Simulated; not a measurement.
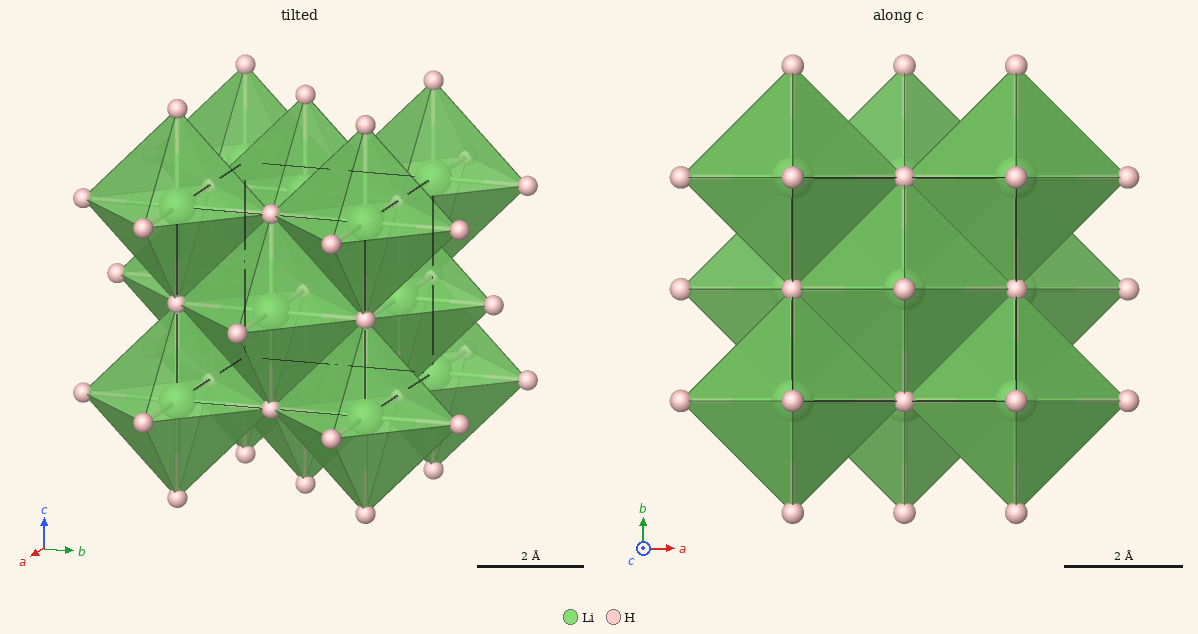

A polyhedral picture of a crystal structure, seen slightly off an axis and along the c axis. Lines trace the edges of the conventional unit cell. A few atoms beyond the faces are included.

LiH, rock salt (NaCl type), space group Fm-3m (No. 225), a = 3.806 Å, b = 3.806 Å, c = 3.806 Å, α = 90.00°, β = 90.00°, γ = 90.00°. Its origin is a structure type filled with these elements by a generator (whether the compound takes this form wasn't checked). The cell was then strained or its atoms displaced on purpose. It went into a calculation with the program.

This one geometry was computed with an electronic-structure code (DFT, plane waves, PAW) at three levels of theory: r2SCAN, PBE and HSE06. It was relaxed with r2SCAN and then strained.

**How does the band gap change with the level of theory?**

PBE: a gap of 2.85 eV, direct; r2SCAN: a gap of 3.51 eV, direct; HSE06: a gap of 3.85 eV, direct.

**Collect the results in a table.**

| level | cutoff (eV) | k-mesh of the run's cell | gap (eV) | pressure (GPa) |
| --- | --- | --- | --- | --- |
| r2SCAN | 500 | 10×10×10 | 3.51 | 7.2 |
| PBE | 420 | 10×10×10 | 2.85 | 7.3 |
| HSE06 | 420 | 8×8×8 | 3.85 | 6.6 |

Gaps are taken on the k-mesh, the band path or extra points of each run.

Wall time of the runs with 2 atoms in the input: PBE single point, 0.31 s; r2SCAN single point, 0.53 s; HSE06 single point, 7.1 s. They ran on 4 threads of Arm Neoverse V1. This isn't a like-for-like benchmark. The hosts were shared, so the times are rough. The program was a development build.
